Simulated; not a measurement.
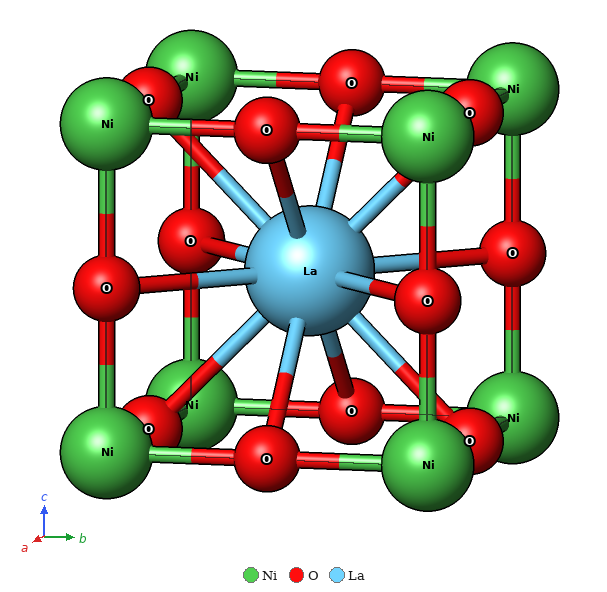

Structure drawing (ball-and-stick), viewed slightly off an axis. Atoms at the boundary of the conventional unit cell (the box) are drawn once for each face, edge or corner they touch. Cell: a = 3.84 Å, b = 3.84 Å, c = 3.84 Å, α = 90.00°, β = 90.00°, γ = 90.00°.

Origin: a generated cell, made by putting these elements into a known structure type (the compound may or may not exist in this form); unrelaxed. The program was used for an electronic-structure calculation on it.

**Summary of the structure:**

The structure is one of LaNiO₃. The structure has Pm-3m (No. 221) symmetry and a primitive cubic lattice. This arrangement goes by the name cubic perovskite. One cell contains 1 La, 1 Ni, 3 O, 5 atoms in all. Each Ni atom is coordinated by six O in an octahedral arrangement at about 1.9 Å. Each O atom is coordinated by four La and two Ni in a distorted octahedral arrangement (about 2.7 Å to La, 1.9 Å to Ni). The neighbours of La are twelve O in a cuboctahedral arrangement at about 2.7 Å. The bonds build a three-dimensional framework.

Setup: DFT, PAW plane waves, LDA+U; a basis cut at 420 eV, k-points about 0.28 Å⁻¹ apart, Gaussian smearing of 0.04 eV, U_eff = 6.53 eV on Ni d, collinear spins.

**Which atoms carry magnetic moments in this run, and how do they order?**

The state reached is ferromagnetic. Sizes: Ni 1.2 μB; net moment 2.0 μB in the run's cell of 10 atoms.

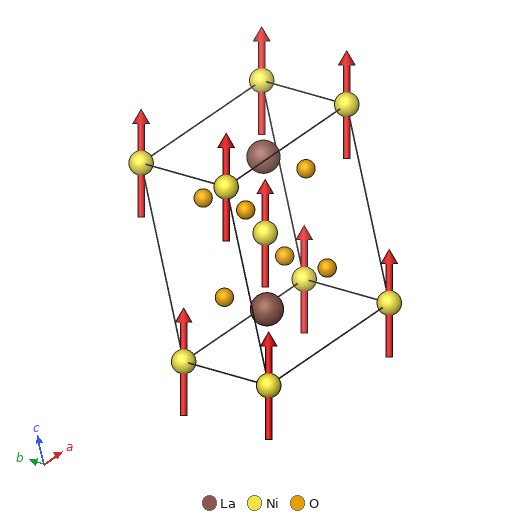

Site moments above 0.25 μB as arrows, small induced ones on non-metal atoms left out (red along the largest or up, blue against, purple across). The run's cell of 10 atoms is drawn, so axes and origin can differ from the first picture.

**Classify it as metallic or gapped, with the value.**

A metal: bands cross the Fermi level.

**Give the Bader charge of each element.**

La +2.08 e; Ni +1.31 e; O -1.13 e.

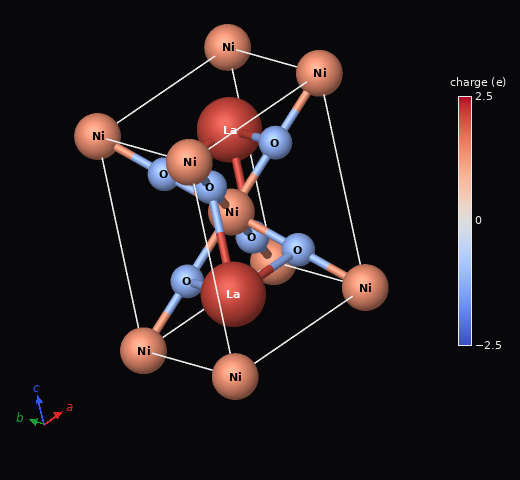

The atoms coloured by those charges. The run's cell of 10 atoms is drawn, so axes and origin can differ from the first picture.

**Is the structure relaxed at this level of theory?**

No. All forces vanish to within 0.01 eV/Å. The pressure is -8.8 GPa, so the cell would contract.

Time and hardware: the run behind this (10 atoms in its input) needed 29 s of wall time on 2 threads (processor not recorded). The program was a development build.
